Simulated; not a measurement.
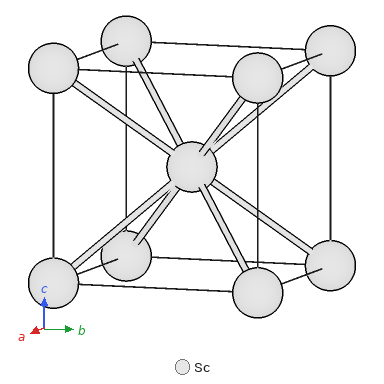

System: Sc, space group Im-3m (No. 229). The picture shows the conventional cell.

Structure:
```cif
data_structure
_symmetry_space_group_name_H-M 'P 1'
_symmetry_Int_Tables_number 1
_cell_length_a 3.1448
_cell_length_b 3.1448
_cell_length_c 3.1448
_cell_angle_alpha 109.471
_cell_angle_beta 109.471
_cell_angle_gamma 109.471
_cell_volume 23.94
loop_
_atom_site_label
_atom_site_type_symbol
_atom_site_fract_x
_atom_site_fract_y
_atom_site_fract_z
_atom_site_occupancy
Sc1 Sc 0.00000 0.00000 0.00000 1
```

Computed with an electronic-structure code: plane-wave DFT, scalar-relativistic PAW made under PBE with cores redone for the functional, no dispersion; the given relaxed cell is scaled uniformly, energy at zero smearing counts from the unscaled cell, pressure at the given Fermi-Dirac smearing is positive in compression. Level: PBEsol, no spin polarisation.

wave cutoff 420 eV; smearing width 0.1 eV; k mesh 14×14×14.

V(given) is 23.94 Å³/atom.

Predict the energy change per atom and pressure against V/V(given). The V/V(given) takes the values 0.88, 0.92, 0.96, 1.00, 1.04, 1.08, 1.12.

A third-order Birch–Murnaghan fit gives V0 = 23.86 Å³/atom, B0 = 55.5 GPa and B′ = 3.1. The energy change per atom is 66.67 meV at V/V(given) 0.88 and 53.93 meV at 1.12; the lowest computed point is at V/V(given) 1.00 (0.00 meV). The pressure falls from 8.55 GPa at V/V(given) 0.88 to −5.20 GPa at 1.12, and changes sign near 1.00.

```csv
V/V(given),energy change per atom (meV),pressure (GPa)
0.88,66.67,8.55
0.92,27.05,5.21
0.96,5.76,2.39
1.00,0.00,-0.01
1.04,7.41,-2.03
1.08,25.97,-3.75
1.12,53.93,-5.20
```

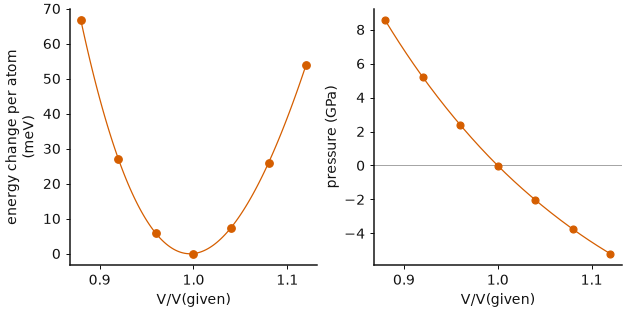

Timing: 7 timed runs behind this (PBEsol equation of state) took 0.87 to 0.97 s of wall time each (median 0.9 s), on 2 threads (processor not recorded). The program was a development build.
